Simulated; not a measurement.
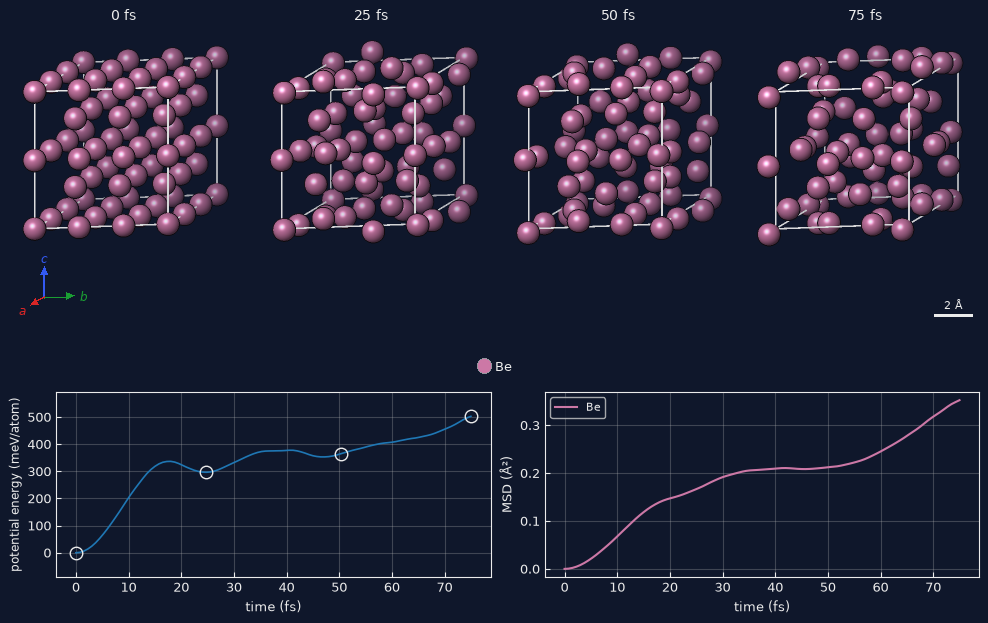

First-principles dynamics of a 36-atom cell of Be, 75 fs long. The cell was cut from the hcp crystal. Frames and the history of the run. A spheres-only model of the simulation cell, seen slightly off an axis.

Computed with DFT r2SCAN, scalar-relativistic, plane waves, PAW. Set-up: plane-wave cutoff 500 eV; k-point mesh 2 × 2 × 2; Fermi-Dirac smearing 0.3 eV; low-accuracy preset; volume 1.15 times that of the reference cell; Langevin thermostat (NVT); set temperature 3500 K; time step 0.75 fs; friction 0.02 per fs.

The input:
```yaml
accuracy: low
crystal:
  lattice:
    - [7.197627, 0.0, 0.0]
    - [-3.598814, 6.233328, 0.0]
    - [0.0, 0.0, 7.519121]
  atoms:
    - { symbol: Be, position: [0.0, 0.0, 0.0] }
    - { symbol: Be, position: [0.1111111, 0.2222222, 0.25] }
    - { symbol: Be, position: [0.0, 0.0, 0.5] }
    - { symbol: Be, position: [0.1111111, 0.2222222, 0.75] }
    - { symbol: Be, position: [0.0, 0.3333333, 0.0] }
    - { symbol: Be, position: [0.1111111, 0.5555556, 0.25] }
    - { symbol: Be, position: [0.0, 0.3333333, 0.5] }
    - { symbol: Be, position: [0.1111111, 0.5555556, 0.75] }
    - { symbol: Be, position: [0.0, 0.6666667, 0.0] }
    - { symbol: Be, position: [0.1111111, 0.8888889, 0.25] }
    - { symbol: Be, position: [0.0, 0.6666667, 0.5] }
    - { symbol: Be, position: [0.1111111, 0.8888889, 0.75] }
    - { symbol: Be, position: [0.3333333, 0.0, 0.0] }
    - { symbol: Be, position: [0.4444444, 0.2222222, 0.25] }
    - { symbol: Be, position: [0.3333333, 0.0, 0.5] }
    - { symbol: Be, position: [0.4444444, 0.2222222, 0.75] }
    - { symbol: Be, position: [0.3333333, 0.3333333, 0.0] }
    - { symbol: Be, position: [0.4444444, 0.5555556, 0.25] }
    - { symbol: Be, position: [0.3333333, 0.3333333, 0.5] }
    - { symbol: Be, position: [0.4444444, 0.5555556, 0.75] }
    - { symbol: Be, position: [0.3333333, 0.6666667, 0.0] }
    - { symbol: Be, position: [0.4444444, 0.8888889, 0.25] }
    - { symbol: Be, position: [0.3333333, 0.6666667, 0.5] }
    - { symbol: Be, position: [0.4444444, 0.8888889, 0.75] }
    - { symbol: Be, position: [0.6666667, 0.0, 0.0] }
    - { symbol: Be, position: [0.7777778, 0.2222222, 0.25] }
    - { symbol: Be, position: [0.6666667, 0.0, 0.5] }
    - { symbol: Be, position: [0.7777778, 0.2222222, 0.75] }
    - { symbol: Be, position: [0.6666667, 0.3333333, 0.0] }
    - { symbol: Be, position: [0.7777778, 0.5555556, 0.25] }
    - { symbol: Be, position: [0.6666667, 0.3333333, 0.5] }
    - { symbol: Be, position: [0.7777778, 0.5555556, 0.75] }
    - { symbol: Be, position: [0.6666667, 0.6666667, 0.0] }
    - { symbol: Be, position: [0.7777778, 0.8888889, 0.25] }
    - { symbol: Be, position: [0.6666667, 0.6666667, 0.5] }
    - { symbol: Be, position: [0.7777778, 0.8888889, 0.75] }
basis:
  ecutwfc: 500.0
kpoints:
  mp_grid: { grid: [2, 2, 2] }
hamiltonian:
  xc: r2scan
scf:
  occupations: { method: fermi_dirac, width: 0.3 }
  lower_state_search: "off"
md:
  timestep: 0.75
  n_steps: 100
  ensemble: nvt_langevin
  temperature: 3500.0
  initial_velocities: maxwell_boltzmann
  seed: 538662
  friction: 0.02
```

Command:
```bash
dft run input.yaml --threads 2 --pin off --max-ram 5120MiB --backend cpu --events-out ev --progress --plain --runs-dir out
```

> What do the frames and curves show?

The mean temperature in the second half is 3059 K (standard deviation 281 K). The potential energy still changes at the end, so equilibrium isn't shown. The potential energy in the second half lies on average 404 meV per atom above the first frame. In the second half of the run the atoms are, in the root-mean-square, this far from where they began (common drift taken out): Be 0.50 Å. The run lasts only 75 fs, too short to tell vibration from diffusion.

Limits of the set-up: the k-point mesh may be coarse for a cell with partly filled bands; the program's low-accuracy preset was used.

Timing: the r2SCAN dynamics run behind this (36 atoms in its input) took 10 min on 2 threads (processor not recorded). The program was a development build.
